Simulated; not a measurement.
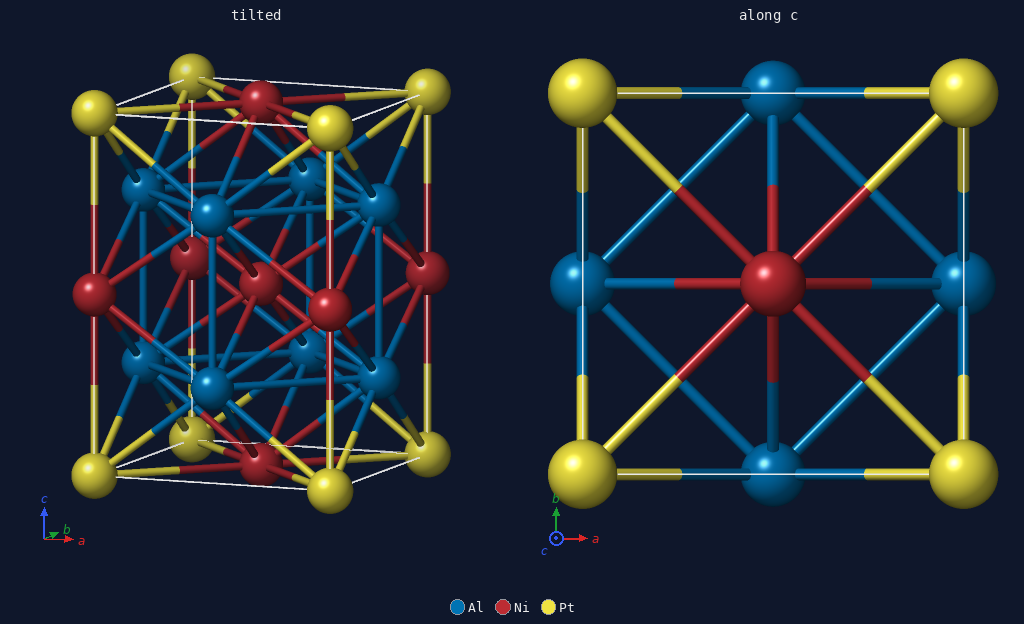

View slightly off an axis and along the c axis, drawn as a ball-and-stick model. The wireframe shows the conventional unit cell. Cell: a = 4.15 Å, b = 4.15 Å, c = 5.97 Å, α = 90.00°, β = 90.00°, γ = 90.00°.

It goes back to a structure type filled with these elements by a generator (whether the compound takes this form wasn't checked). Earlier steps of the study, as a rule a relaxation of our own, may have changed the cell and positions, so they can lie some per cent off the listed ones. The program was used for an electronic-structure calculation on it.

What structure is drawn here?

Answer. The formula is Al4Ni3Pt. Its lattice is primitive tetragonal, its space group P4/mmm (No. 123). One cell contains 4 Al, 3 Ni, 1 Pt, 8 atoms in all.

All computed values are from DFT PBE, scalar-relativistic, plane waves, PAW. Settings: a basis cut at 420 eV, k-mesh 10×10×6, Gaussian smearing of 0.1 eV, no spin polarisation (a spin-restricted run, not always the ground state).

Does it come out as a metal, or with a gap?

Answer. No gap: in this calculation bands cross the Fermi level.

Give the Bader charge of each element.

Answer. Al +1.76 e; Ni -1.82 to -0.95 e; Pt -2.80 e.

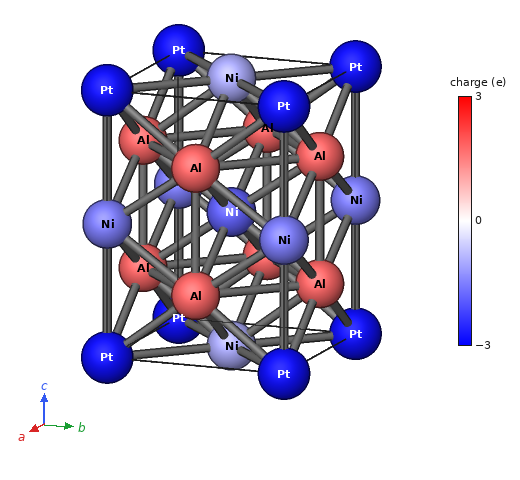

The atoms coloured by those charges. The run's cell of 8 atoms is drawn.

Is this the optimised geometry for these settings?

Answer. Yes. The largest force is 0.01 eV/Å. The pressure is 0.0 GPa, close to zero.

Cost: the PBE single point behind this (8 atoms in its input) took 6.1 min of wall time on one thread of Intel Xeon at 2.5 GHz (Skylake/Cascade Lake), with a peak memory of 0.83 GiB. Launch command: `dft run input.yaml --threads 1 --pin off --max-ram 2560MiB --backend cpu --events-out ev --progress --plain --runs-dir out`. The host was shared, so the time is rough. The program was a development build.
